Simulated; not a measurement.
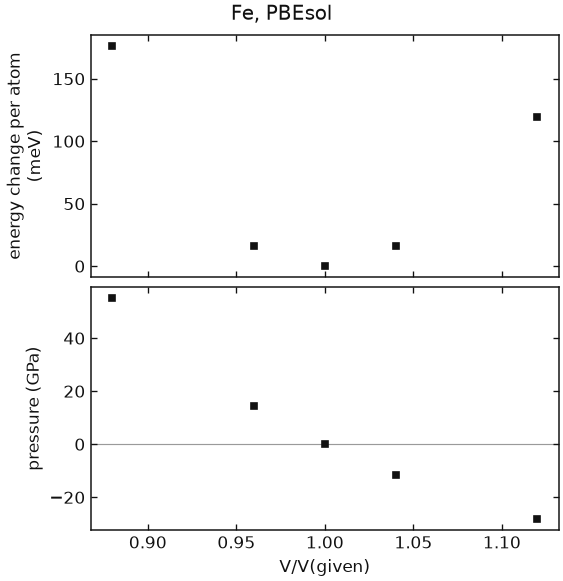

The plot gives the computed energy change per atom and pressure against V/V(given) for Fe, space group P6_3/mmc (No. 194).

Starting cell:
```cif
data_structure
_symmetry_space_group_name_H-M 'P 1'
_symmetry_Int_Tables_number 1
_cell_length_a 2.4300
_cell_length_b 2.4300
_cell_length_c 3.8428
_cell_angle_alpha 90.000
_cell_angle_beta 90.000
_cell_angle_gamma 120.000
_cell_volume 19.65
loop_
_atom_site_label
_atom_site_type_symbol
_atom_site_fract_x
_atom_site_fract_y
_atom_site_fract_z
_atom_site_occupancy
Fe1 Fe 0.33333 0.66667 0.25000 1
Fe2 Fe 0.66667 0.33333 0.75000 1
```

Method: plane-wave DFT, scalar-relativistic PAW made under PBE with cores redone for the functional, no dispersion; the given relaxed cell is scaled uniformly, energy at zero smearing counts from the unscaled cell, pressure at the given Fermi-Dirac smearing is positive in compression. Level: PBEsol, no spin polarisation.

- wave cutoff: 420 eV
- smearing width: 0.1 eV
- k mesh: 17×17×9

V(given) is 9.83 Å³/atom.

The points at V/V(given) 0.92 and 1.08 are left out of the plot. What values does the calculation give there?

| V/V(given) | energy change per atom (meV) | pressure (GPa) |
| --- | --- | --- |
| 0.92 | 71 | 32.48 |
| 1.08 | 57 | −20.77 |

Keep in mind: held non-magnetic: a magnetic state may lie lower.

Run times: 7 timed runs behind this (PBEsol equation of state; inputs of 2 atoms) needed 2.3 to 3.3 s of wall time each (median 2.4 s), on 2 threads (processor not recorded). The program was a development build.
